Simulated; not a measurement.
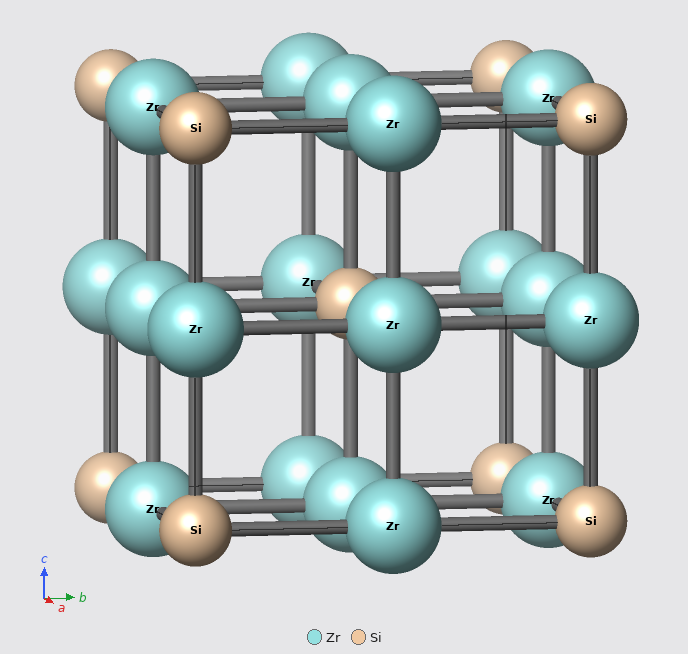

Structure drawing (ball-and-stick), viewed slightly off an axis. Atoms at the boundary of the conventional unit cell (the box) are drawn once for each face, edge or corner they touch. Cell: a = 5.65 Å, b = 5.65 Å, c = 5.65 Å, α = 90.00°, β = 90.00°, γ = 90.00°.

Origin of the cell: a random cell made by a generator, so it need not be a real form of the compound. Earlier steps of the study, as a rule a relaxation of our own, may have changed the cell and positions, so they can lie some per cent off the listed ones. It was the input of a calculation with the program.

### Characterise what is shown.

Its composition is Zr₃Si. Its lattice is body-centred cubic, its space group Im-3m (No. 229). Atoms per cell: 8 (6 Zr, 2 Si). Zr is coordinated by four Zr and two Si in an octahedral arrangement (about 2.8 Å to Zr, 2.8 Å to Si). About every Si there are six Zr in an octahedral arrangement at about 2.8 Å. The bonds build a three-dimensional framework.

Level of theory and settings: unnamed code, DFT PBE, scalar-relativistic, plane waves, PAW, plane-wave cutoff 420 eV, k-points about 0.13 Å⁻¹ apart, Gaussian smearing of 0.1 eV, no spin polarisation.

### Does it come out as a metal, or with a gap?

No gap: in this calculation bands cross the Fermi level.

### What does a Bader analysis give?

Zr +0.48 e; Si -1.44 e.

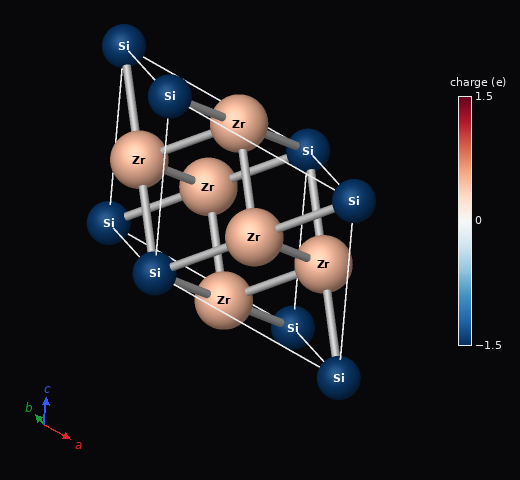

The atoms coloured by those charges. The run's cell of 4 atoms is drawn, so axes and origin can differ from the first picture.

### Can this geometry be taken as optimised?

Yes. All forces vanish to within 0.01 eV/Å. The pressure is 0.0 GPa, close to zero.

Run time: the PBE single point behind this (4 atoms in its input) took 1.7 min of wall time on one thread of AMD EPYC (Zen 3), with a peak memory of 0.51 GiB. Command: `dft run input.yaml --threads 1 --pin off --max-ram 2560MiB --backend cpu --events-out ev --progress --plain --runs-dir out`. The host was shared, and the program was a development build.
